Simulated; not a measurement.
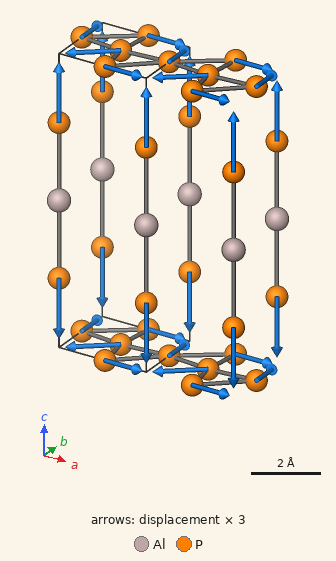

This is a relaxation of solid AlP$_{5}$ (a generated structure, set up in P-62m) (coarse preliminary run). The starting structure is drawn; blue arrows show the displacements (the part carried along by the change of the cell is left out), 3 times their true length.

A ball-and-stick model of the cell of the calculation, repeated 2 × 1 × 1 with one cell outlined, seen slightly off an axis.

Level of theory: DFT PBE, scalar-relativistic, plane waves, PAW. Settings: plane-wave cutoff 420 eV; k-point mesh 6 × 6 × 2; occupations gaussian; smearing width 0.1 eV; no spin polarisation; cell and atoms relaxed; force threshold 0.04 eV/Å; at most 70 steps.

### Which element moves most?

Phosphorus: up to 0.61 Å, against 0.00 Å for aluminium.

### What did the optimiser do to the structure, and how much energy did it gain?

The largest moves relative to the cell, 0.61 Å, are those of P atoms. Al stays in place. The drawn cell changes as follows: a = b 3.871 → 5.235 Å (+35.2 %), c 8.821 → 7.887 Å (−10.6 %); the volume changes by +63.5 %. Some distances before and after: P–P 4.152 → 2.491 Å, P–P 1.944 → 2.882 Å, P–P 2.911 → 3.540 Å, P–P 2.768 → 2.290 Å. New near contacts form: P–P (2.77 → 2.29 Å). Near contacts open: P–P (1.94 → 2.88 Å). The space group stays P-62m (No. 189). The energy falls by 1065 meV per atom in 14 accepted moves (17 points after the start). The largest force component goes from 1.2 to 0.018 eV/Å. Pressure: 31.05 GPa at the start and 0.02 GPa at the end. The line search rejected the trial step at point 9 of the run, counted from 0. The SCF was repeated twice at an unchanged geometry on a basis and grid sized afresh for the cell, which shifted the energy by 32.4 meV per atom at most.

Timing: the PBE cell relaxation behind this (6 atoms in its input) took 3.9 min on one thread of Intel Xeon at 2.5 GHz (Skylake/Cascade Lake), with a peak memory of 0.39 GiB. Launch command: `dft run input.yaml --threads 1 --pin off --max-ram 2560MiB --backend cpu --events-out ev --progress --plain --runs-dir out`. The host was shared, and the program was a development build.
